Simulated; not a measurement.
**Single-point calculation of NbN**

System: NbN (Fm-3m, 2 atoms in the cell).
Method: DFT, r2SCAN, plane waves, PAW.

The run did not end well.

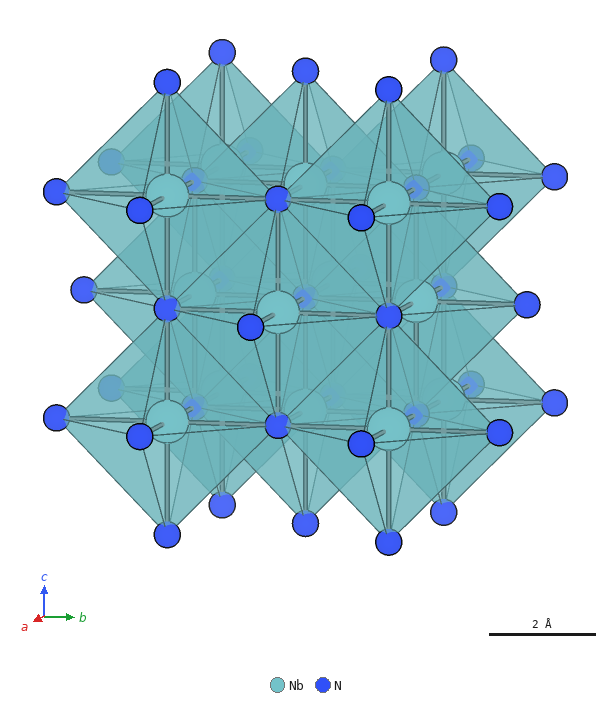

The structure (polyhedral view of the cell 4 times as large as that of the calculation, set on its symmetry axes, seen slightly off an axis; polyhedra are completed across the faces of the cell).

## Input
```yaml
crystal:
  lattice:
    - [0.0, 2.1607706221, 2.1607706221]
    - [2.1607706221, 0.0, 2.1607706221]
    - [2.1607706221, 2.1607706221, 0.0]
  atoms:
    - { symbol: Nb, position: [0.0, 0.0, 0.0] }
    - { symbol: "N", position: [0.5, 0.5, 0.5] }
  symmetry: { detect: false }
kpoints:
  mp_grid: { grid: [17, 17, 17] }
scf:
  occupations: { method: fermi_dirac, width: 0.08 }
  initial_density: { chi_scale: 0.3 }
hamiltonian:
  xc: r2scan
  pseudopotentials: { kind: paw }
output:
  forces: true
  stress: true
  eigenvalues: true
  populations: true
  write_density: true
  write_potential: true
  elf: true
  volumetric_format: npy
```

Launched with:
```bash
dft run input.yaml --threads 1 --pin off --max-ram 2048MiB --backend cpu --events-out ev --progress --plain --runs-dir out
```

## Output
```
Engine: dft, aarch64-unknown-linux-gnu
Pseudopotentials: kind: paw
Pseudopotential: Nb, paw, valence charge 13, recommended cutoff 500 eV (meta_gga), Nb.paw
Pseudopotential: N, paw, valence charge 5, recommended cutoff 500 eV (meta_gga), N.paw
Functional definition: r2SCAN
  parameter k0 = 0.174
  parameter k1 = 0.065
  parameter a1 = 4.9479
  exchange = r2scan_x(k0 = k0, k1 = k1, a1 = a1)
  correlation = r2scan_c
Crystal: 2 atoms, lattice volume = 20.177 Å³
Basis set: ecut = 500 eV, 531 PW (Γ), exchange–correlation on 96×96×96 points (64 copies of the dense FFT grid, shifted against one another)
Bands: 13, of which v1, the nominal top of the filled ones, is band 9 counted from 1 (8 counted from 0)
Symmetry: 1 space group operations
k-points: 2457 of 4913 (time reversal used)
Non-local potential: Nb, projectors of the file, l = 0: 3, l = 1: 2, l = 2: 2, l = 3: 1
Non-local potential: N, projectors of the file, l = 0: 2, l = 1: 2, l = 2: 1
PAW form: soft (Blöchl's): semilocal exchange-correlation on the pseudo side does not see the compensation charge
PAW frozen core: Nb, regenerated for the run's functional (the file was generated under x = pbe(κ = 0.804, μ = 0.2195149727645171), c = pbe(β = 0.06672455060314922))
PAW frozen core: N, regenerated for the run's functional (the file was generated under x = pbe(κ = 0.804, μ = 0.2195149727645171), c = pbe(β = 0.06672455060314922))
PAW one-centre angular grid: Nb, 590 points (default); XC on 160 Gauss nodes
PAW one-centre angular grid: N, 302 points (default); XC on 160 Gauss nodes
Initial density: superposition of atomic densities (chi_scale 0.3, normalization cell, long waves kept (reshape's long-wave potential 0.00 eV rms))
Initial wavefunctions: pseudopotential atomic-orbital guess
Functional: x = r2scan, c = r2scan; τ floored in thin density (d = 2e-4 eV/Å³)
SCF iter   1: F=—  HF=-4951.069333 eV  |F-HF|=—  |Δ(HF+E_count)|=         —  Δρ=1.31e-1  dr2=3.20e0  dr2_τ=1.21e-1  ethr=3.10e-3  ⟨swp⟩=5.2  Hψ=377793  notcnv=0  defer=6
automatic band count: the SCF goes on with 17 bands, as 13 were too few: the levels above may hold too much charge
preconditioner: auto → none  [metal: Δε(μ)=0.040 eV  Ē_g=15.917 eV  σ=0.080 eV  W_gap=0.12  n_scr=8 (ndim 8)  ℏωp=26.1 eV  f_vac=0.000  D(μ)=0.91/eV (n_scr^D=8)  sad-step TF]
SCF iter   2: F=—  HF=-4950.440990 eV  |F-HF|=—  |Δ(HF+E_count)|=   6.28e-1  Δρ=2.19e-2  dr2=2.83e-2  dr2_τ=1.05e-1  ethr=3.10e-3  ⟨swp⟩=3.1  Hψ=88308  notcnv=0  defer=4140
SCF iter   3: F=—  HF=-4950.550629 eV  |F-HF|=—  |Δ(HF+E_count)|=   1.10e-1  Δρ=1.01e-2  dr2=5.19e-3  dr2_τ=1.22e-3  ethr=1.57e-4  ⟨swp⟩=2.0  Hψ=68551  notcnv=0  defer=4120
SCF iter   4: F=—  HF=-4950.578181 eV  |F-HF|=—  |Δ(HF+E_count)|=   2.76e-2  Δρ=1.12e-3  dr2=1.55e-4  dr2_τ=4.92e-5  ethr=2.89e-5  ⟨swp⟩=2.0  Hψ=68329  notcnv=0  defer=4120
```

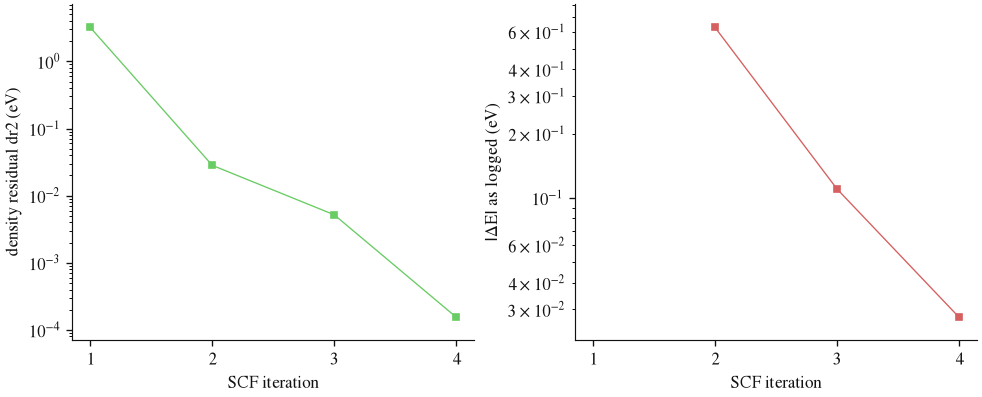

Convergence of the self-consistent field: density residual dr2 and size of the energy change against the SCF iteration. The run ended after 4 iterations.

```
Error: SIGTERM received: cancelled by the caller after 4 completed SCF iterations
```

## Outcome

| quantity | value |
| --- | --- |
| outcome | stopped at the time limit |
| space group (tolerance 0.01 Å) | Fm-3m (225) |
| hardware | 1 thread of Arm Neoverse V1, 112 GiB of memory available, shared host |
| wall time | 2.1 min |
| peak memory | 1.4 GiB |

Settings chosen away from the usual ones: scf.initial_density.chi_scale = 0.3, crystal.symmetry = {"detect": false}. The run was cut off by its time limit, so the output is incomplete. Warnings of the run: cancelled by the caller after 4 completed SCF iterations.
